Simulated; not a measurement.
Cd

Input file:

```
crystal:
  lattice:
    - [3.0071770136, 0.0, 0.0]
    - [0.0, 3.0071770136, 0.0]
    - [0.0, 0.0, 3.0071770136]
  atoms:
    - { symbol: Cd, position: [0.0, 0.0, 0.0] }
basis:
  ecutwfc: 420
kpoints:
  mp_grid: { grid: [18, 18, 18] }
hamiltonian:
  xc: pbe
scf:
  occupations: { method: gaussian, width: 0.1 }
output:
  forces: true
  stress: true
  eigenvalues: true
  write_density: true
  write_potential: true
  elf: true
  volumetric_format: npy
relax:
  adjacent_minimum: "off"
  f_tol: 0.01
  max_steps: 80
  cell: { stress_tol: 0.05 }
```

Launched as:

```sh
dft run input.yaml --threads 1 --pin off --max-ram 2048MiB --backend cpu --events-out ev --progress --plain --runs-dir out
```

Below, planes, directions and counts refer to the conventional cell (a = 3.00 Å, b = 3.00 Å, c = 3.00 Å, α = 90.00°, β = 90.00°, γ = 90.00°).

The fields are those of the run's last geometry, not of the input's.

Space group Pm-3m; a structure generated by program, which may or may not match a known phase.

Level of theory: DFT PBE, scalar-relativistic, plane waves, PAW.

What will maps of the valence pseudo-density and electron localisation function show?

Cd–Cd (3.00 Å): the density is about 0.18 e/Å³ at the midpoint; the ELF is about 0.20 at the midpoint; no localised pair shows between them.

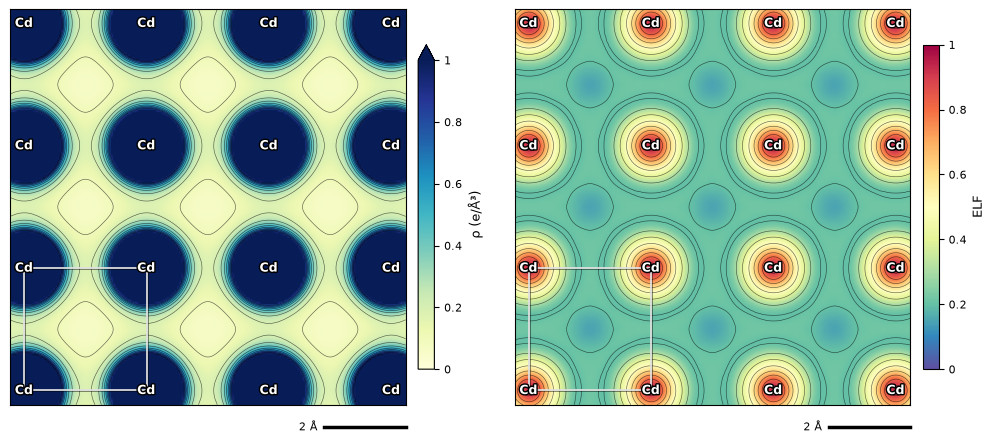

Computed valence pseudo-density and electron localisation function on the (100) plane of the conventional cell, in this order. 

Core electrons are frozen (PAW), and the valence fields are smoothed inside the atomic spheres.

Time and hardware: the PBE cell relaxation behind this took 10 s on one thread of Intel Xeon 6975P-C (Granite Rapids), with a peak memory of 0.43 GiB. The host was shared, and the program was a development build.
